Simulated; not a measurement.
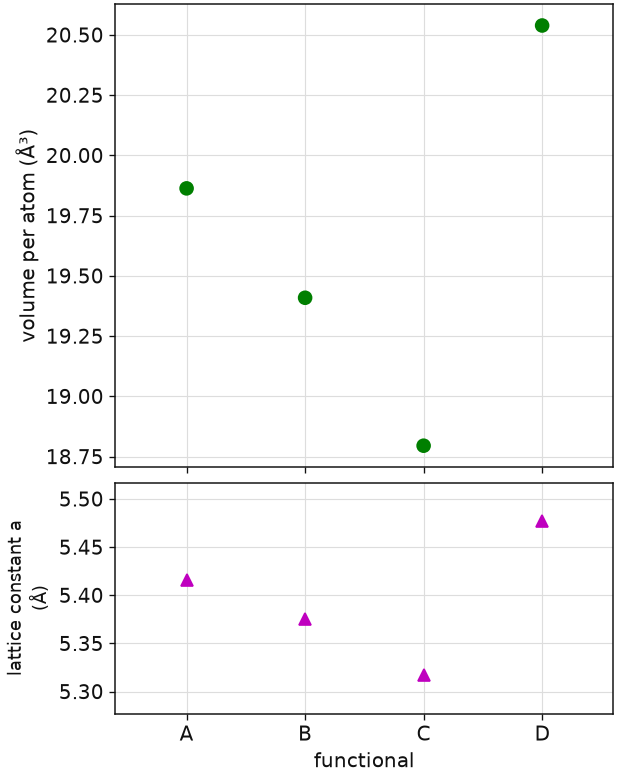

Plotted: volume per atom by functional, with the lattice constant a below, for SnO. The labels are replaced by letters. In alphabetical order the cases are: LDA; PBE; PBEsol; r2SCAN.

Calculation: relaxed lattice of one prototype by several density functionals, zero stress, symmetry kept, spin-unpolarised plane waves.

```csv
setting,value
prototype,zincblende
atoms in cell,2
periodic directions,3
```

**Which letter stands for which functional?**

A: r2SCAN (19.9 Å³); B: PBEsol (19.4 Å³); C: LDA (18.8 Å³); D: PBE (20.5 Å³).

Time and hardware: 4 timed runs behind this (inputs of 2 atoms) took 8.6 to 29 s of wall time each, on 2 threads of Arm Neoverse N1. The hosts were shared, and the program was a development build.
